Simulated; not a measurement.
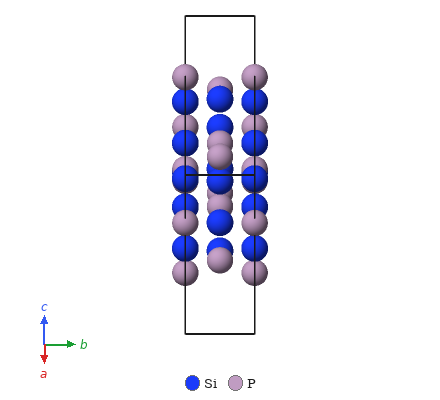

The structure, seen along [101]; the drawing may span several cells.

Given this structure, the end point of a relaxation (final pressure about 5 GPa) with DFT, PAW plane waves, pbe; the starting structure was generated, so it need not be a known form of this composition, written in its standard cell:

```
Si P
1.0
    14.26717    0.00000    0.00000
     0.00000    3.53053    0.00000
    -1.70331    0.00000    8.65963
Si P
12 12
Cartesian
  0.8455 0.0000 0.8077
  4.5848 1.7653 7.8520
  1.0838 1.7653 3.6936
  4.3465 0.0000 4.9660
  3.0691 1.7653 2.4949
  2.3612 0.0000 6.1648
  7.9791 1.7653 0.8077
  11.7183 0.0000 7.8520
  8.2173 0.0000 3.6936
  11.4801 1.7653 4.9660
  10.2027 0.0000 2.4949
  9.4948 1.7653 6.1648
  0.9623 1.7653 5.9396
  4.4680 0.0000 2.7201
  2.2216 1.7653 0.4009
  3.2087 0.0000 8.2588
  -0.1004 0.0000 2.8992
  5.5307 1.7653 5.7604
  8.0958 0.0000 5.9396
  11.6016 1.7653 2.7201
  9.3552 0.0000 0.4009
  10.3423 1.7653 8.2588
  7.0332 1.7653 2.8992
  12.6643 0.0000 5.7604
```

Q: Predict the [101] zone-axis pattern (200 kV, kinematic, B = 1 Å²).

A: The spots form a centred rectangular net whose two shortest vectors correspond to d = 4.05 Å and 3.24 Å, 66.4° apart. They are 2 0 -2 and 1 1 -1 (weak). The pattern has symmetry 2mm. The lattice centring (C) removes all reflections that break h + k = 2n.

Strongest reflections with d > 1.05 Å, one of each family (|F|² from tabulated Gaussian fits of the electron scattering factors, times a small damping for the curvature of the Ewald sphere):

| hkl | d (Å) | I (strongest = 100) |
| --- | --- | --- |
| 0 2 0 | 1.765 | 100 |
| 2 0 -2 | 4.048 | 26 |
| 3 1 -3 | 2.144 | 13 |
| 4 0 -4 | 2.024 | 10 |
| 5 1 -5 | 1.472 | 4 |
| 2 2 -2 | 1.618 | 3 |

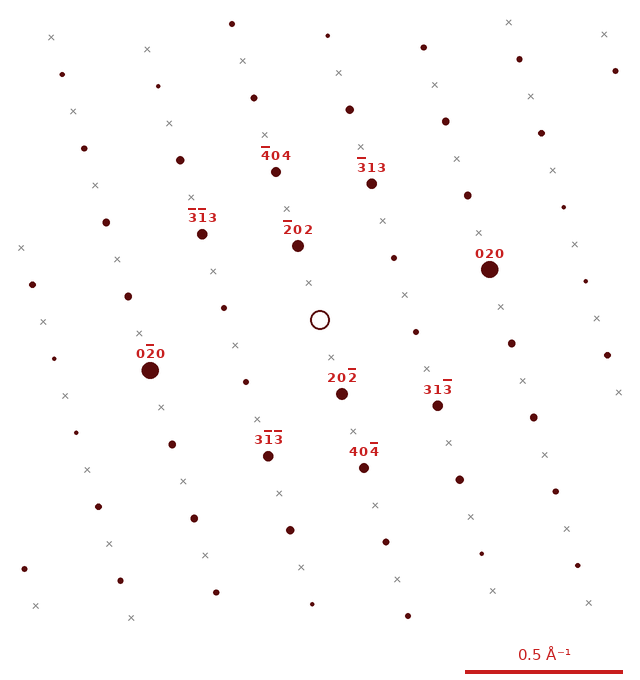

Calculated pattern, seen from the source side with [101] pointing towards the source; crosses mark the places of extinct reflections.

The run behind this (12 atoms in its input) took 37 s of wall time on 2 threads of Intel Xeon Platinum 8375C (Ice Lake). Command: `dft run input.yaml --threads 2 --pin off --max-ram 3584MiB --backend cpu --events-out ev --progress --plain --runs-dir out`. The host was shared, so the time is rough. The program was a development build.
